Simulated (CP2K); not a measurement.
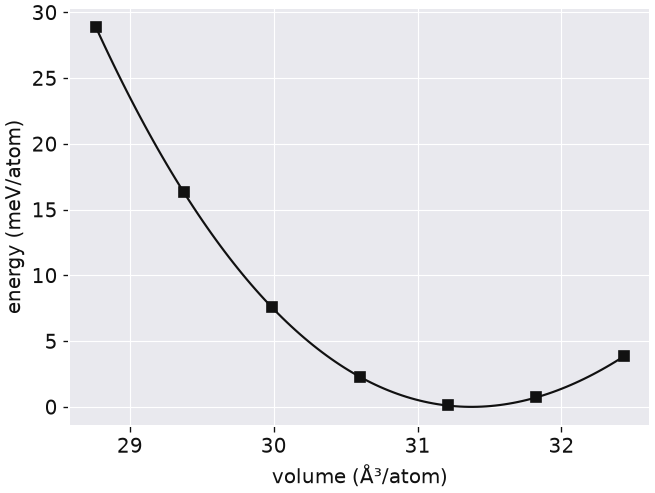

The figure shows the energy against volume for BeTe, space group Cmmm (No. 65) (cell built by us, not taken from a database).

Starting cell:
```cif
data_structure
_symmetry_space_group_name_H-M 'P 1'
_symmetry_Int_Tables_number 1
_cell_length_a 5.1195
_cell_length_b 5.1195
_cell_length_c 3.5692
_cell_angle_alpha 90.000
_cell_angle_beta 90.000
_cell_angle_gamma 139.140
_cell_volume 61.20
loop_
_atom_site_label
_atom_site_type_symbol
_atom_site_fract_x
_atom_site_fract_y
_atom_site_fract_z
_atom_site_occupancy
Be1 Be 0.50000 0.50000 0.50000 1
Te1 Te 0.00000 0.00000 0.00000 1
```

How it was computed, with CP2K 2026.2: DFT in Gaussian orbitals with a plane-wave density, no spin polarisation; energies at scaled volumes of the given cell, shape and fractions fixed, counted from the fit's minimum, third-order Birch-Murnaghan fit. Level: PBE.

- k mesh: 8×8×8
- occupations: Fermi–Dirac
- smearing width: 0.05 eV
- potentials: GTH PBE with UZH TZVP basis
- density cutoff: 11560 eV
- program settings: ngrids 5, basis sets Be TZVP-MOLOPT-PBE-GTH-q4, basis sets Te TZVP-MOLOPT-PBE-GTH-q6, cutoff ry 850 Ry, rel cutoff ry 60 Ry

What equilibrium volume and bulk modulus follow from the curve?

Answer. A third-order Birch–Murnaghan fit gives V0 = 31.37 Å³/atom, B0 = 36.5 GPa and B′ = 4.3.

Caveats: the atomic fractions, and in a volume scan the shape, are frozen while scaling, which makes layered, chain and framework solids too stiff.

The computed values:

```json
{"volume (Å³/atom)": "28.76", "energy (meV/atom)": "28.91"}
{"volume (Å³/atom)": "29.37", "energy (meV/atom)": "16.34"}
{"volume (Å³/atom)": "29.99", "energy (meV/atom)": "7.58"}
{"volume (Å³/atom)": "30.60", "energy (meV/atom)": "2.26"}
{"volume (Å³/atom)": "31.21", "energy (meV/atom)": "0.12"}
{"volume (Å³/atom)": "31.82", "energy (meV/atom)": "0.72"}
{"volume (Å³/atom)": "32.43", "energy (meV/atom)": "3.85"}
```

Cost: the PBE equation of state behind this (2 atoms in its input) took 4 min on one thread of Arm Neoverse N1. The host was shared with other jobs.
